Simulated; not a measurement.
## Si(111) with F on 75 % of the top atoms and H on the rest: bands and core levels

Aim: core-level components, unfolded bands and work function of Si(111) with F on 75 % of the top atoms and H on the rest.

Main program and level: unnamed code; DFT, PBE, plane-wave PAW, scalar-relativistic; PAW set soft_1.

**1. Set-up**

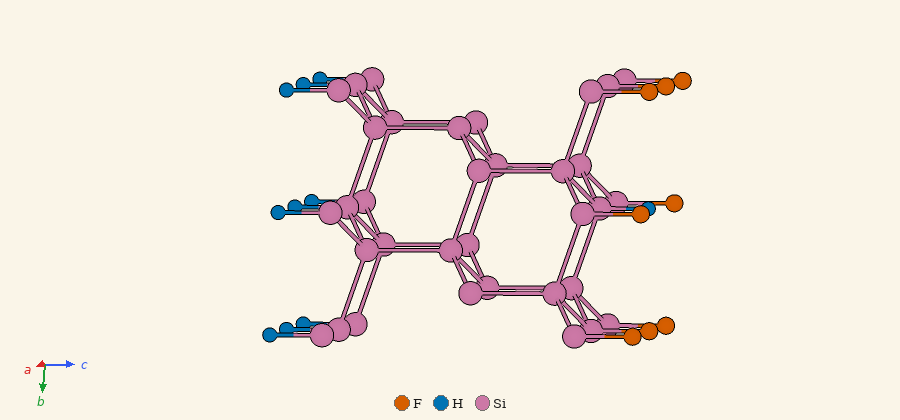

The starting structure, seen from the side, with the c axis across the page (fluorine orange, hydrogen blue, silicon pink). Some periodic images of atoms are drawn too.

The cell holds 32 atoms: 3 F, 5 H and 24 Si. Cell: a = 7.679 Å, b = 7.679 Å, c = 24.144 Å, α = 90.0°, β = 90.0°, γ = 60.0°. It derives from Si. How the cell was made: terminated face; group: F; share of top atoms: 0.75; rest: H; oxygen in back bonds: 0; lower face: H. Regions: ad, 4 atoms (3 F and 1 H); L1, 4 atoms (4 Si); L2, 4 atoms (4 Si); L3, 4 atoms (4 Si); mid, 4 atoms (4 Si); rest, 12 atoms (8 Si and 4 H). Vacuum lies along c.

**2. Relaxing the atoms**

The cut or typed positions aren't at rest, and spectra shift with geometry, so the relaxation comes first. 12 atoms are held to stand for the bulk. A dipole correction cancels the field between unlike faces.

Input file input.yaml:

```yaml
crystal:
  lattice:
    - [7.6791796437, 0.0, 0.0]
    - [3.8395898218, 6.6503646517, 0.0]
    - [0.0, 0.0, 24.1437769138]
  atoms:
    - { symbol: F, position: [0.0, 0.0, 0.710070217] }
    - { symbol: F, position: [0.5, 0.0, 0.710070217] }
    - { symbol: F, position: [0.0, 0.5, 0.710070217] }
    - { symbol: H, position: [0.5, 0.5, 0.699301397] }
    - { symbol: Si, position: [0.0, 0.0, 0.642557996] }
    - { symbol: Si, position: [0.5, 0.0, 0.642557996] }
    - { symbol: Si, position: [0.0, 0.5, 0.642557996] }
    - { symbol: Si, position: [0.5, 0.5, 0.642557996] }
    - { symbol: Si, position: [0.833333333, 0.333333333, 0.610096091] }
    - { symbol: Si, position: [0.333333333, 0.333333333, 0.610096091] }
    - { symbol: Si, position: [0.833333333, 0.833333333, 0.610096091] }
    - { symbol: Si, position: [0.333333333, 0.833333333, 0.610096091] }
    - { symbol: Si, position: [0.833333333, 0.333333333, 0.512710377] }
    - { symbol: Si, position: [0.333333333, 0.333333333, 0.512710377] }
    - { symbol: Si, position: [0.833333333, 0.833333333, 0.512710377] }
    - { symbol: Si, position: [0.333333333, 0.833333333, 0.512710377] }
    - { symbol: Si, position: [0.166666667, 0.166666667, 0.480248472] }
    - { symbol: Si, position: [0.666666667, 0.166666667, 0.480248472] }
    - { symbol: Si, position: [0.166666667, 0.666666667, 0.480248472] }
    - { symbol: Si, position: [0.666666667, 0.666666667, 0.480248472] }
    - { symbol: Si, position: [0.166666667, 0.166666667, 0.382862757] }
    - { symbol: Si, position: [0.666666667, 0.166666667, 0.382862757] }
    - { symbol: Si, position: [0.166666667, 0.666666667, 0.382862757] }
    - { symbol: Si, position: [0.666666667, 0.666666667, 0.382862757] }
    - { symbol: Si, position: [0.0, 0.0, 0.350400852] }
    - { symbol: Si, position: [0.5, 0.0, 0.350400852] }
    - { symbol: Si, position: [0.0, 0.5, 0.350400852] }
    - { symbol: Si, position: [0.5, 0.5, 0.350400852] }
    - { symbol: H, position: [0.0, 0.0, 0.289929783] }
    - { symbol: H, position: [0.5, 0.0, 0.289929783] }
    - { symbol: H, position: [0.0, 0.5, 0.289929783] }
    - { symbol: H, position: [0.5, 0.5, 0.289929783] }
kpoints:
  mp_grid: { grid: [3, 3, 1] }
scf:
  occupations: { method: fermi_dirac, width: 0.02 }
  n_extra_bands: 23
hamiltonian:
  xc: pbe
  pseudopotentials: { kind: paw, paw: { folder: soft_1 } }
output:
  forces: true
  write_potential: true
  volumetric_format: []
efield:
  axis: 3
  dipole_correction: true
relax:
  f_tol: 0.03
  max_steps: 70
  constraints: [{ sites: [20, 21, 22, 23, 24, 25, 26, 27, 28, 29, 30, 31] }]
```

The run is started by

```bash
$ dft run input.yaml --threads 4 --pin off --max-ram 11264MiB --backend cpu --events-out ev --progress --plain --runs-dir out
```

Numbers of over 12 decimals in the logs are rounded to 6 here.

The log of the run:

```text
scf.n_extra_bands = 23 over 61 filled bands (N_el = 122.0): the run solves 84 bands
Engine: dft, aarch64-unknown-linux-gnu
Pseudopotentials: kind: paw
Pseudopotential: F, paw, valence charge 7, recommended cutoff 420 eV (normal), soft_1/F.paw
Pseudopotential: H, paw, valence charge 1, recommended cutoff 420 eV (normal), soft_1/H.paw
Pseudopotential: Si, paw, valence charge 4, recommended cutoff 420 eV (normal), soft_1/Si.paw
Functional definition: PBE
  parameter kappa = 0.804
  parameter beta = 0.066725
  exchange = pbe_x(kappa = kappa, mu = beta*pi^2/3)
  correlation = pbe_c(beta = beta)
Crystal: 32 atoms, lattice volume = 1233.007 Å³
Basis set: ecut = 420 eV, 24051 PW (Γ), exchange–correlation on 108×108×324 points (8 copies of the dense FFT grid, shifted against one another)
Bands: 84, of which v1, the nominal top of the filled ones, is band 61 counted from 1 (60 counted from 0)
Symmetry: 6 space group operations
Space group: P3m1 (ITA 156), of the structure as read, at distance tolerance 1.1e-4 Å
k-points: 3 of 9 (time reversal used)
Non-local potential: F, projectors of the file, l = 0: 2, l = 1: 2, l = 2: 1
Non-local potential: H, projectors of the file, l = 0: 2, l = 1: 1
Non-local potential: Si, projectors of the file, l = 0: 2, l = 1: 2, l = 2: 1
PAW form: soft (Blöchl's): semilocal exchange-correlation on the pseudo side does not see the compensation charge
PAW one-centre angular grid: F, 110 points (default); XC on 64 Gauss nodes
PAW one-centre angular grid: H, 110 points (default); XC on 64 Gauss nodes
PAW one-centre angular grid: Si, 110 points (default); XC on 64 Gauss nodes
Initial density: superposition of atomic densities (neutral atoms: chi_scale 0, normalization atom)
Initial wavefunctions: pseudopotential atomic-orbital guess
Functional: x = pbe(κ = 0.804, μ = 0.219515), c = pbe(β = 0.066725)
SCF iter   1: F=—  HF=-17770.742438 eV  |F-HF|=—  |Δ(HF+E_count)|=         —  Δρ=4.30e-2  dr2=1.98e1  ethr=3.10e-3  p=-0.000 e·Å  D=-6.85e-9 V/Å  ΔV_dip=0.00 eV  dr2_dipole=1.16e-1  V_vac-E_F(+/−)=6.27/6.27 eV  ⟨swp⟩=10.3  Hψ=1627  notcnv=0  defer=10
efield: sawtooth ramp at fractional position 0.9500 (placed from the atoms, in the widest stretch of the axis that holds none; the zero of the levels goes with the place), width 0.1000; the density the first Hamiltonian is built on has a dipole p = -0.000 e·Å; the dipole correction subtracts the counter field D = -6.85e-9 V/Å, which shifts the + side's vacuum level by +0.00 eV against the − side's; the planar-averaged density in the ramp window peaks in size at 1.7e-6 e/Å³
preconditioner: auto → Resta (q_TF=auto, 1.855 Å⁻¹)  ε∞=2.8  [insulator: Δε(μ)=1.338 eV  Ē_g=8.445 eV  σ=0.020 eV  W_gap=1.00  n_scr=134 (ndim 8)  ℏωp=11.4 eV  f_vac=0.485  D(μ)=0.00/eV (n_scr^D=0)  ε∞_Penn≈2.8  vacuum switching on, ρ_ref=5.2e-3 e/Å³]
SCF iter   2: F=—  HF=-17766.356765 eV  |F-HF|=—  |Δ(HF+E_count)|=    4.39e0  Δρ=2.16e-2  dr2=4.69e0  ethr=3.10e-3  p=-0.286 e·Å  D=-4.20e-2 V/Å  ΔV_dip=1.01 eV  dr2_dipole=5.95e-3  V_vac-E_F(+/−)=6.51/5.49 eV  ⟨swp⟩=3.0  Hψ=514  notcnv=0  defer=47
SCF iter   3: F=—  HF=-17765.512297 eV  |F-HF|=—  |Δ(HF+E_count)|=   8.44e-1  Δρ=1.09e-2  dr2=1.42e0  ethr=3.10e-3  p=-0.230 e·Å  D=-3.38e-2 V/Å  ΔV_dip=0.82 eV  dr2_dipole=1.48e-1  V_vac-E_F(+/−)=5.61/4.80 eV  ⟨swp⟩=3.0  Hψ=530  notcnv=0  defer=39
SCF iter   4: F=—  HF=-17765.234463 eV  |F-HF|=—  |Δ(HF+E_count)|=   2.78e-1  Δρ=1.54e-3  dr2=1.35e-1  ethr=1.16e-3  p=-0.521 e·Å  D=-7.65e-2 V/Å  ΔV_dip=1.85 eV  dr2_dipole=5.30e-2  V_vac-E_F(+/−)=5.92/4.07 eV  ⟨swp⟩=3.3  Hψ=527  notcnv=0  defer=38
SCF iter   5: F=—  HF=-17765.226308 eV  |F-HF|=—  |Δ(HF+E_count)|=   8.15e-3  Δρ=1.00e-3  dr2=1.60e-2  ethr=1.11e-4  p=-0.421 e·Å  D=-6.18e-2 V/Å  ΔV_dip=1.49 eV  dr2_dipole=1.47e-3  V_vac-E_F(+/−)=5.72/4.23 eV  ⟨swp⟩=3.7  Hψ=352  notcnv=0  defer=38
SCF iter   6: F=—  HF=-17765.234671 eV  |F-HF|=—  |Δ(HF+E_count)|=   8.36e-3  Δρ=3.17e-4  dr2=2.92e-3  ethr=1.31e-5  p=-0.438 e·Å  D=-6.43e-2 V/Å  ΔV_dip=1.55 eV  dr2_dipole=5.83e-6  V_vac-E_F(+/−)=5.66/4.11 eV  ⟨swp⟩=3.0  Hψ=403  notcnv=0  defer=38
SCF iter   7: F=—  HF=-17765.235396 eV  |F-HF|=—  |Δ(HF+E_count)|=   7.25e-4  Δρ=1.20e-4  dr2=2.38e-4  ethr=2.39e-6  p=-0.440 e·Å  D=-6.46e-2 V/Å  ΔV_dip=1.56 eV  dr2_dipole=3.33e-5  V_vac-E_F(+/−)=5.66/4.10 eV  ⟨swp⟩=2.7  Hψ=397  notcnv=0  defer=38
SCF iter   8: F=—  HF=-17765.235504 eV  |F-HF|=—  |Δ(HF+E_count)|=   1.08e-4  Δρ=3.36e-5  dr2=3.35e-5  ethr=1.95e-7  p=-0.443 e·Å  D=-6.51e-2 V/Å  ΔV_dip=1.57 eV  dr2_dipole=1.73e-6  V_vac-E_F(+/−)=5.66/4.09 eV  ⟨swp⟩=2.0  Hψ=365  notcnv=0  defer=38
SCF iter   9: F=-17765.235508 eV  HF=-17765.235509 eV  |F-HF|=1.11e-6  |Δ(HF+E_count)|=   5.05e-6  Δρ=1.14e-5  dr2=2.57e-6  ethr=1.84e-8  p=-0.443 e·Å  D=-6.50e-2 V/Å  ΔV_dip=1.57 eV  dr2_dipole=2.47e-7  V_vac-E_F(+/−)=5.66/4.09 eV  ⟨swp⟩=13.0  Hψ=2514  notcnv=0
SCF 1 converged in 9 iterations: F = -17765.235508 eV  dr2 = 2.57e-6
  greatest PAW one-centre occupation: 0.932 electrons in one spin orbital (limit 2), on the F atom at site 2 (counted from 0), in its partial waves of l = 0
relax step   1: F+E_penalty+E_count = -17765.23550777 eV  Δ(F+E_penalty+E_count) = +0.000e0 eV  max|allowed force component| = 2.817e0 eV/Å  Δτ_max = 0.0000 Å  (9 SCF iters, dr2 threshold 2.25e-5 eV, accepted)
Initial density: handed on by an earlier stage of this run
Initial wavefunctions: those handed on with the density
iter 1 solved again at ethr=6.79e-5 eV; its pass at ethr=3.10e-3 eV (dr2=8.29e-2 eV) is discarded
SCF iter   1: F=—  HF=-17765.404628 eV  |F-HF|=—  |Δ(HF+E_count)|=         —  Δρ=3.11e-3  dr2=8.27e-2  ethr=6.79e-5  p=-0.443 e·Å  D=-6.50e-2 V/Å  ΔV_dip=1.57 eV  dr2_dipole=8.43e-5  V_vac-E_F(+/−)=5.64/4.07 eV  ⟨swp⟩=2.0  Hψ=992  notcnv=0  defer=38
efield: sawtooth ramp at fractional position 0.9500 (handed on by an earlier solve), width 0.1000; the density the first Hamiltonian is built on has a dipole p = -0.443 e·Å; the dipole correction subtracts the counter field D = -6.50e-2 V/Å, which shifts the + side's vacuum level by +1.57 eV against the − side's; the planar-averaged density in the ramp window peaks in size at 2.8e-6 e/Å³
preconditioner: auto → Resta (q_TF=auto, 1.855 Å⁻¹)  ε∞=3.0  [insulator: Δε(μ)=1.018 eV  Ē_g=8.015 eV  σ=0.020 eV  W_gap=1.00  n_scr=134 (ndim 8)  ℏωp=11.4 eV  f_vac=0.507  D(μ)=0.00/eV (n_scr^D=0)  ε∞_Penn≈3.0  vacuum switching on, ρ_ref=4.7e-3 e/Å³]
[...]
preconditioner: auto → Resta (q_TF=auto, 1.855 Å⁻¹)  ε∞=3.0  [insulator: Δε(μ)=1.031 eV  Ē_g=8.011 eV  σ=0.020 eV  W_gap=1.00  n_scr=134 (ndim 8)  ℏωp=11.4 eV  f_vac=0.508  D(μ)=0.00/eV (n_scr^D=0)  ε∞_Penn≈3.0  vacuum switching on, ρ_ref=4.7e-3 e/Å³]
SCF iter   2: F=—  HF=-17765.416395 eV  |F-HF|=—  |Δ(HF+E_count)|=   3.68e-4  Δρ=3.52e-6  dr2=2.82e-7  ethr=6.07e-10  p=-0.440 e·Å  D=-6.45e-2 V/Å  ΔV_dip=1.56 eV  dr2_dipole=8.01e-8  V_vac-E_F(+/−)=5.63/4.08 eV  ⟨swp⟩=3.0  Hψ=404  notcnv=0  defer=38
SCF iter   3: F=-17765.416395 eV  HF=-17765.416395 eV  |F-HF|=5.03e-8  |Δ(HF+E_count)|=   3.24e-8  Δρ=2.36e-6  dr2=6.97e-8  ethr=8.20e-11  p=-0.439 e·Å  D=-6.45e-2 V/Å  ΔV_dip=1.56 eV  dr2_dipole=5.53e-9  V_vac-E_F(+/−)=5.63/4.08 eV  ⟨swp⟩=8.7  Hψ=1821  notcnv=0
SCF 5 converged in 3 iterations: F = -17765.416395 eV  dr2 = 6.97e-8
relax step   5: F+E_penalty+E_count = -17765.41639522 eV  Δ(F+E_penalty+E_count) = -4.819e-7 eV  max|allowed force component| = 1.846e-2 eV/Å  Δτ_max = 0.0000 Å  (3 SCF iters, accepted)
NSCF: frozen V_eff on 3 k-points
the band table was solved once a step of the walk had ended and its energy, with any forces and stress, was formed, with the checks that follow a solve (1794 applications of the Hamiltonian). They found nothing against the state; the energy, forces and stress were not computed again (output.eigenvalues in the input reference)
WARN: The output density's exchange-correlation potential varies sharply where the density is thin. Do not read a vacuum level from v_tot or v_xc, or from such a field of the output density. On a cell that repeats whose density bears no net charge and no dipole along the vacuum's axis use v_es (v_loc + v_h of the components); under efield.dipole_correction with no amplitude use v_es + v_field, which holds any externa [...]
SCF converged after 3 iterations
Free energy (F): -17765.416395 eV
Harris-Foulkes:  -17765.416395 eV  (|F-HF|=5.03e-8)
Internal energy: -17765.416395 eV  (E = F + TS)
E sigma→0 (E₀):  -17765.416395 eV
Fermi energy:    -0.065581 eV
Dipole field:    D = -0.064526 V/Å  (p = -0.439685 e·Å, saw-weighted, corrected)
Work function:   Φ+ = 5.6332 eV   Φ− = 4.0753 eV
Levels:          The Fermi level and band energies are counted from a zero that moves with the ramp; work functions are not
--- Per-component energies (eV) ---
  E_band       = -808.123861
  E_kinetic    = 1637.643939
  E_local      = -33582.801330  (includes V_loc(G=0)·N_el)
  E_nonlocal   = 810.338980
  E_hartree    = 16038.813510
  E_xc         = -1627.270900
  E_vxc        = -1494.994019  (∫ρ·V_xc dr)
  E_paw        = -12896.434670  (= ΣΔE_a)
  E_vpaw       = -261.412070  (= ΣTr[D̂ρ^β])
  E_aug_tail   = -0.001966  (compensation charges beyond the density's cutoff)
  E_efield     = 0.014186  (sawtooth field / dipole correction)
  E_vefield    = 5.494500  (∫n·V_field dr)
  E_ewald      = 11854.281857
  E_smearing   = -0.000000  (= −TS)
  E_closure    = -0.000000  (closes the sum)
  Σ components = -17765.416395   (vs F -17765.416395, Δ=0.00e0)
--- Forces (eV/Å), atoms counted from 1 ---
  atom   1  F      0.00631552     0.00364627     0.00717425
  atom   2  F     -0.00631552     0.00364627     0.00717425
  atom   3  F      0.00000000    -0.00729253     0.00717425
  atom   4  H      0.00000000    -0.00000000     0.01846322
  atom   5  Si    -0.00621254    -0.00358681    -0.00112974
  atom   6  Si     0.00621254    -0.00358681    -0.00112974
  atom   7  Si    -0.00000000     0.00717362    -0.00112974
  atom   8  Si    -0.00000000    -0.00000000     0.00024445
  atom   9  Si     0.00366487    -0.00211591    -0.00831518
  atom  10  Si    -0.00366487    -0.00211591    -0.00831518
  atom  11  Si     0.00000000     0.00000000    -0.01369763
  atom  12  Si    -0.00000000     0.00423183    -0.00831518
  atom  13  Si     0.00140058    -0.00080862     0.00189801
  atom  14  Si    -0.00140058    -0.00080862     0.00189801
  atom  15  Si    -0.00000000    -0.00000000     0.00620742
  atom  16  Si    -0.00000000     0.00161725     0.00189801
  atom  17  Si     0.00000000     0.00000000     0.01126294
  atom  18  Si     0.00000000    -0.00162012    -0.00705383
  atom  19  Si    -0.00140306     0.00081006    -0.00705383
  atom  20  Si     0.00140306     0.00081006    -0.00705383
  atom  21  Si    -0.00000000    -0.00000000    -0.07956743
  atom  22  Si    -0.00000000     0.00369248    -0.07639289
  atom  23  Si     0.00319778    -0.00184624    -0.07639289
  atom  24  Si    -0.00319778    -0.00184624    -0.07639289
  atom  25  Si    -0.00247882    -0.00143115     0.85056528
  atom  26  Si     0.00247882    -0.00143115     0.85056528
  atom  27  Si    -0.00000000     0.00286230     0.85056528
  atom  28  Si     0.00000000     0.00000000     0.84331652
  atom  29  H      0.00007371     0.00004256    -0.77148181
  atom  30  H     -0.00007371     0.00004256    -0.77148181
  atom  31  H      0.00000000    -0.00008511    -0.77148181
  atom  32  H     -0.00000000     0.00000000    -0.77203023
  max |Σ_I F_I| component: 8.46e-6 eV/Å
--- Band table (eV) ---
  k-point 0: bands = [... 57 lower, -1.0204, -1.0204, -0.5797, -0.5797, 0.4515, 0.4515, 0.4748, 1.0066, ... 19 higher]
  k-point 1: bands = [... 57 lower, -1.9698, -1.6007, -1.4979, -0.9711, 0.5914, 1.2110, 1.2903, 1.2966, ... 19 higher]
  k-point 2: bands = [... 57 lower, -2.3208, -1.9553, -1.9115, -1.7750, 1.4852, 1.6264, 1.7166, 2.0395, ... 19 higher]
--- Relaxed structure (5 steps of the walk, 5 accepted, 0 SCFs on fresh bases) ---
  F+E_penalty+E_count = -17765.41639522 eV   max|allowed force component| = 1.846e-2 eV/Å
  atoms:
    - { symbol: F, position: [-0.000684299, -0.000684299, 0.710435] }
    - { symbol: F, position: [0.501369, -0.000684299, 0.710435] }
    - { symbol: F, position: [-0.000684299, 0.501369, 0.710435] }
    - { symbol: H, position: [0.500000, 0.500000, 0.706601] }
    - { symbol: Si, position: [0.000108498, 0.000108498, 0.643084] }
    - { symbol: Si, position: [0.499783, 0.000108498, 0.643084] }
    - { symbol: Si, position: [0.000108498, 0.499783, 0.643084] }
    - { symbol: Si, position: [0.500000, 0.500000, 0.644609] }
    - { symbol: Si, position: [0.831803, 0.334098, 0.611753] }
    - { symbol: Si, position: [0.334098, 0.334098, 0.611753] }
    - { symbol: Si, position: [0.833333, 0.833333, 0.611433] }
    - { symbol: Si, position: [0.334098, 0.831803, 0.611753] }
    - { symbol: Si, position: [0.833675, 0.333162, 0.513769] }
    - { symbol: Si, position: [0.333162, 0.333162, 0.513769] }
    - { symbol: Si, position: [0.833333, 0.833333, 0.513396] }
    - { symbol: Si, position: [0.333162, 0.833675, 0.513769] }
    - { symbol: Si, position: [0.166667, 0.166667, 0.480597] }
    - { symbol: Si, position: [0.666507, 0.166985, 0.480630] }
    - { symbol: Si, position: [0.166985, 0.666507, 0.480630] }
    - { symbol: Si, position: [0.666507, 0.666507, 0.480630] }
    - { symbol: Si, position: [0.166667, 0.166667, 0.382862757] }
    - { symbol: Si, position: [0.666667, 0.166667, 0.382862757] }
    - { symbol: Si, position: [0.166667, 0.666667, 0.382862757] }
    - { symbol: Si, position: [0.666667, 0.666667, 0.382862757] }
    - { symbol: Si, position: [0.0, 0.0, 0.350400852] }
    - { symbol: Si, position: [0.500000, 0.0, 0.350400852] }
    - { symbol: Si, position: [-2.7755575615628914e-17, 0.500000, 0.350400852] }
    - { symbol: Si, position: [0.500000, 0.500000, 0.350400852] }
    - { symbol: H, position: [0.0, 0.0, 0.289929783] }
    - { symbol: H, position: [0.500000, 0.0, 0.289929783] }
    - { symbol: H, position: [-2.7755575615628914e-17, 0.500000, 0.289929783] }
    - { symbol: H, position: [0.500000, 0.500000, 0.289929783] }
```

The job ended after 32 s (4 threads of Arm Neoverse V2, shared host; peak memory 1.8 GiB).

Relaxation path:

| step | energy less that of the first step (eV) | largest force component (eV/Å) |
| --- | --- | --- |
| 1 | 0.0000 | 2.8171 |
| 2 | -0.1517 | 1.0623 |
| 3 | -0.1729 | 0.1404 |
| 4 | -0.1809 | 0.0184 |
| 5 | -0.1809 | 0.0185 |

The run keeps the 6 symmetry operations that it works with, so distortions that break them were not tested.

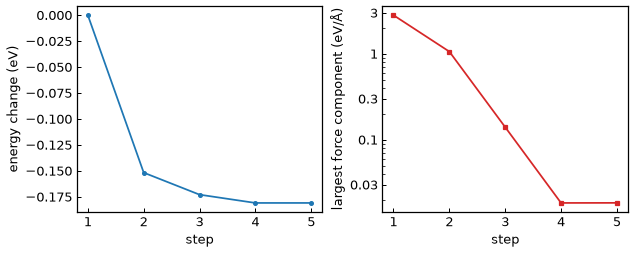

Energy and largest force along the relaxation.

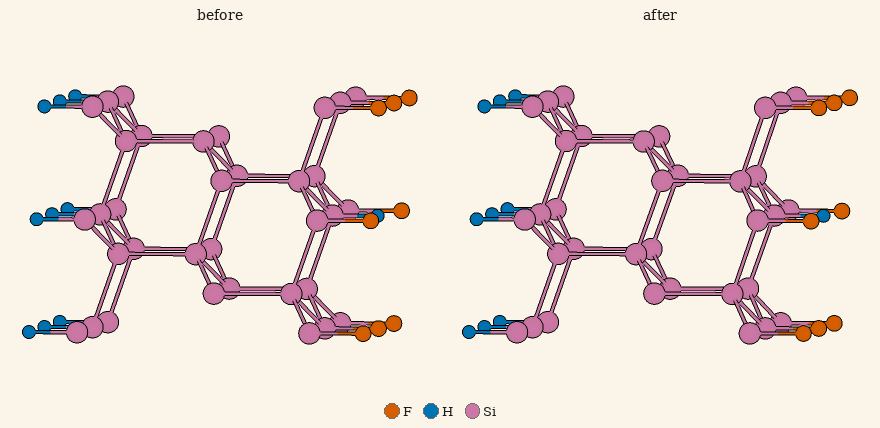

The structure before and after the relaxation, drawn at the same scale.

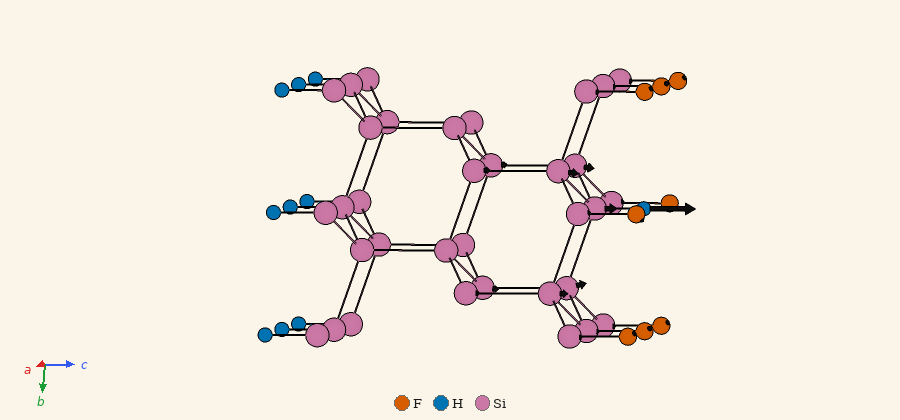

Displacements in the relaxation, exaggerated; the longest in the cell stands for 0.18 Å. Some periodic images of atoms are drawn too.

The atoms that moved most (Å):

| atom | dx | dy | dz | length |
| --- | --- | --- | --- | --- |
| H4 | 0.000 | 0.000 | 0.176 | 0.176 |
| Si8 | 0.000 | 0.000 | 0.050 | 0.050 |
| Si10 | 0.009 | 0.005 | 0.040 | 0.041 |
| Si9 | -0.009 | 0.005 | 0.040 | 0.041 |
| Si12 | 0.000 | -0.010 | 0.040 | 0.041 |
| Si11 | 0.000 | 0.000 | 0.032 | 0.032 |
| Si16 | 0.000 | 0.002 | 0.026 | 0.026 |
| Si13 | 0.002 | -0.001 | 0.026 | 0.026 |

This step gave:

| Item | Value |
| --- | --- |
| free energy | -17765.4164 eV |
| Fermi energy | -0.06558 eV |
| symmetry operations | 6 |
| gap on the k-mesh | 1.031 eV |
| ionisation potential, upper face | 6.147 eV |
| upper vacuum level less the lowest empty level (Kohn–Sham affinity) | 5.116 eV |
| ionisation potential, lower face | 4.590 eV |

The relaxation ends 5.7 meV an atom lower, with a largest force component of 0.018 eV/Å on the free atoms.

[end of part 1 of 4]

[Logs are printed without paths, hosts, clocks, repeated set-up lines and the standing remarks that a program may print on its own settings, such as how far it seeks lower states.]

[Hosts, paths, dates, database ids (printed as entryN), source tags and the programs' standing remarks are cut or masked in the printed files.]

[Maps of the electrostatic potential energy from the program leave out the sawtooth potential of an applied field or a dipole correction, so their vacuum need not be flat; work functions include it.]
